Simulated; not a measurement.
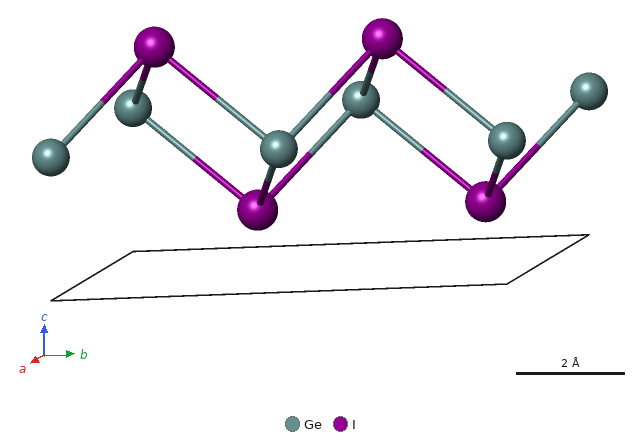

Normal modes of a free-standing layer of GeI₂ (a generated structure), space group P-3m1 (No. 164), at the zone centre. The picture is a ball-and-stick view of the 1 × 2 repeat of the cell, outlined in the plane, without the vacuum, seen slightly off an axis.

These are results of DFT PBE, scalar-relativistic, plane waves, PAW, not measurements. (plane-wave cutoff 420 eV; k-point mesh 6 × 6 × 1; occupations fixed; no spin polarisation)

Frequencies are those without the non-analytic (LO–TO) term.

Give the spectrum at this point.

Answer. The calculation's cell holds 3 atoms, so there are 6 optical modes, in 4 levels. The optical modes span E_u + E_g + A₁g + A₂u. No level is unstable.

```
level  symmetry  frequency (cm⁻¹)         activity
    1       E_u                62  infrared-active
    2       E_g                79     Raman-active
    3       A₁g                93     Raman-active
    4       A₂u               176  infrared-active
```

The modes drawn as arrows (one member of each degenerate set):

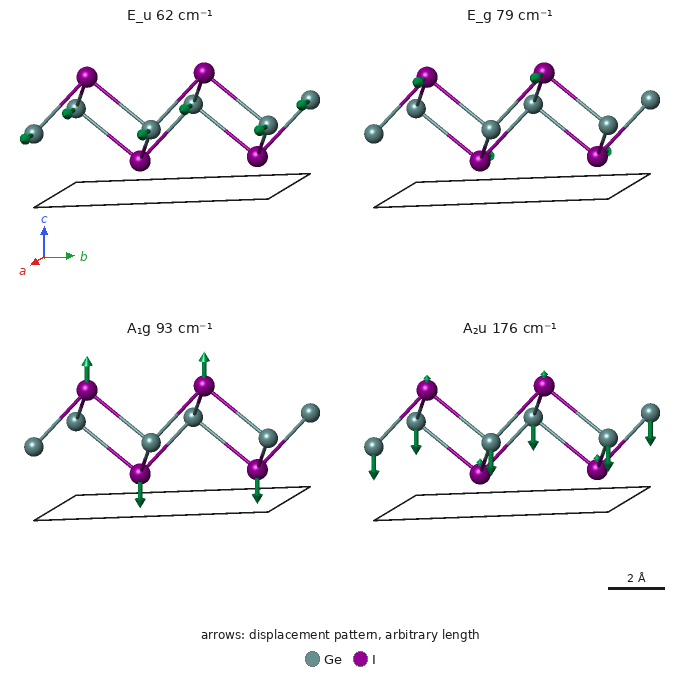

The PBE phonon run behind this took 11 min (wall time) on one thread of Arm Neoverse V2, with a peak memory of 1.4 GiB. The command was `dft run input.yaml --threads 1 --pin off --max-ram 3072MiB --backend cpu --events-out ev --progress --plain --runs-dir out`. The host was shared with other jobs. The program was a development build.
